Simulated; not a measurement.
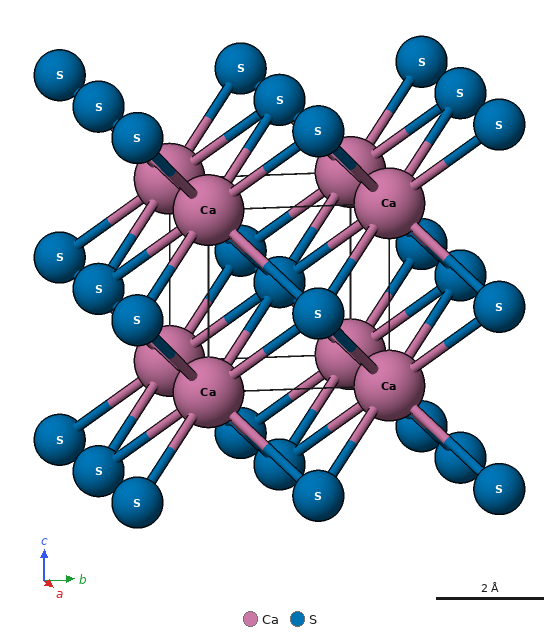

This is a crystal of CaS (a generated structure, set up in Pm-3m). A ball-and-stick model of the cell of the calculation, seen slightly off an axis.

Computed with an electronic-structure code, DFT, PBE, PAW with the program's default frozen-core files, scalar-relativistic. Set-up: plane-wave cutoff 420 eV; k-point mesh 11 × 11 × 11; occupations fermi dirac; smearing width 0.05 eV; no spin polarisation.

The variant: The cell is strained by +1.0 % along c and −0.5 % across it (volume 0.0 %), the atoms keeping their fractional coordinates. No relaxation follows.

**Predict the response.**

The space group (tolerance 0.01 Å) goes from Pm-3m (No. 221) to P4/mmm (No. 123). The energy rises by 1.8 meV per atom. Pressure: 0.0 GPa before, 0.0 GPa after. The principal stresses (compression positive) are −1.8 GPa along c and 0.9 GPa across it. All forces vanish by symmetry.

Of two timed runs behind this (inputs of 2 atoms), the shorter took 7.2 s of wall time and the longer 11 s, on one thread (processor not recorded). The program was a development build.
